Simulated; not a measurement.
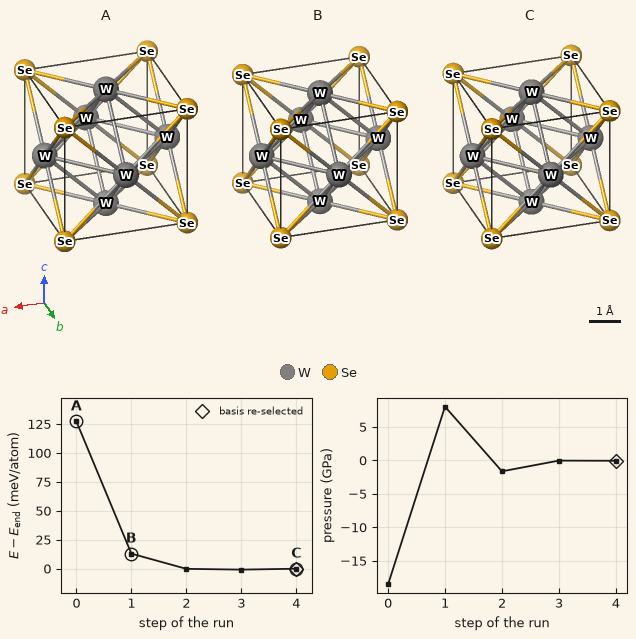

Frames of a relaxation of crystalline W$_{3}$Se (built on the Cu3Au (L1_2)_221 type) (coarse preliminary run), marked on the history of the run. The picture is a ball-and-stick view of the cell of the calculation, seen from a free direction.

Case: Cu3Au (L1_2) type (Pm-3m, No. 221).

Level of theory: DFT r2SCAN, scalar-relativistic, plane waves, PAW. Set-up: plane-wave cutoff 500 eV; k-point mesh 4 × 4 × 4; occupations gaussian; smearing width 0.1 eV; no spin polarisation; cell and atoms relaxed; force threshold 0.04 eV/Å; at most 70 steps.

Q: What happens along the run?

A: No atom moves by more than 0.005 Å relative to the cell. Cell: a = b = c 4.170 → 4.014 Å (−3.7 %). Volume −10.8 %. Some distances before and after: W–W 2.948 → 2.838 Å, Se–W 2.948 → 2.838 Å. The space group stays Pm-3m (No. 221). Over 3 accepted moves (4 points after the start) the energy falls by 127 meV per atom. All forces vanish by symmetry, so only the cell relaxes. Pressure: −18.52 GPa at the start and −0.04 GPa at the end. At 1 point the geometry stayed and the basis and grid were re-selected for the new cell (energy shift of 0.8 meV per atom at most each time). Energy changes below include the shifts from bases selected anew. From step 0 to 1: volume −13.9 %, energy −114 meV per atom. From step 1 to 4: volume +3.6 %, energy −13.0 meV per atom.

```csv
step,"E − E(0), meV/atom","pressure, GPa","volume, Å³/atom",note
0,0.00,-18.52,18.122,
1,-114.27,8.04,15.599,
2,-127.42,-1.62,16.285,
3,-128.09,-0.02,16.166,
4,-127.31,-0.04,16.166,"same geometry, new basis"
```

Limits of the set-up: the k-point mesh may be coarse for a cell with partly filled bands.

The r2SCAN cell relaxation behind this (4 atoms in its input) took 11 s of wall time on one thread of Intel Xeon 6975P-C (Granite Rapids), with a peak memory of 0.54 GiB. Launch command: `dft run input.yaml --threads 1 --pin off --max-ram 2560MiB --backend cpu --events-out ev --progress --plain --runs-dir out`. The host was shared, so the time is rough. The program was a development build.
